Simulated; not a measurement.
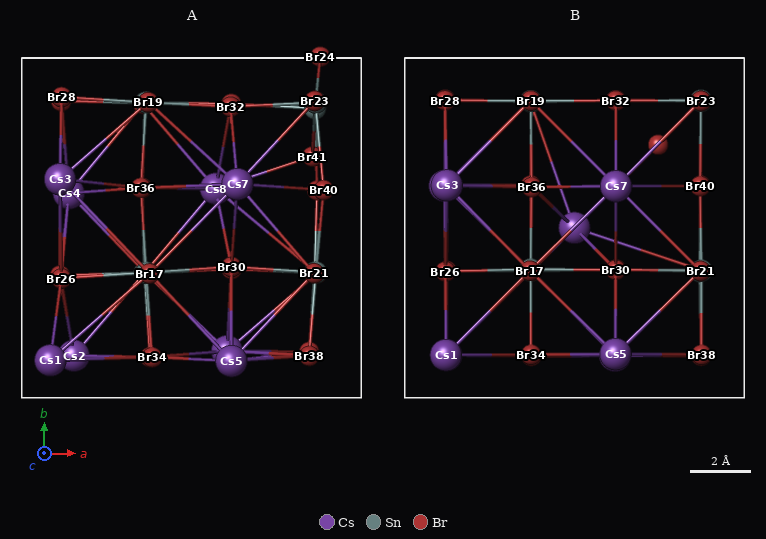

Two geometries of a defect cell of composition Cs8Sn8Br25 (cell charge +1), drawn at one scale. One is the start of a relaxation, the other its converged end. Style: ball-and-stick. Shown: the cell of the calculation (origin shifted), along the c axis.

All numbers below come from DFT, PBEsol, PAW, plane waves. (plane-wave cutoff 420 eV; k-point mesh 1 × 1 × 1; mesh shifted by (0.25, 0.25, 0.25); no spin polarisation; atoms relaxed in a fixed cell; force threshold 0.03 eV/Å; at most 80 steps)

**Which of the two is the end point?**

Structure A is the relaxed one. A Cs atom moves most: 1.56 Å along [2 3 0]. By element the largest moves are Cs 1.56 Å, Br 1.50 Å, Sn 0.77 Å. The cell stays as it was. Some distances before and after: Br–Cs 2.065 → 3.711 Å, Br–Cs 5.391 → 3.915 Å, Br–Cs 4.055 → 5.506 Å, Br–Cs 5.355 → 3.938 Å. New near contacts form: Br–Cs (5.35 → 3.94 Å), Br–Cs (5.39 → 3.92 Å), Br–Sn (3.54 → 2.69 Å). Near contacts open: Br–Br (2.06 → 3.39 Å), Br–Cs (4.05 → 5.51 Å), Br–Sn (2.90 → 3.81 Å). Among the angles between lasting bonds that change: Sn–Br–Sn 178.9° → 111.1°, Br–Sn–Br 89.7° → 153.5°, Br–Cs–Br 178.9° → 129.6°. After 21 geometry steps the energy has fallen by 11.264 eV per cell of the calculation. Largest force component: 18 eV/Å at the start, 0.023 eV/Å at the end. The run took 3.9 min on 7 threads of Arm Neoverse-V2, peak memory 2.3 GiB.

Limits of the set-up: the cell is charged, on a uniform background, and energies carry no finite-size correction.
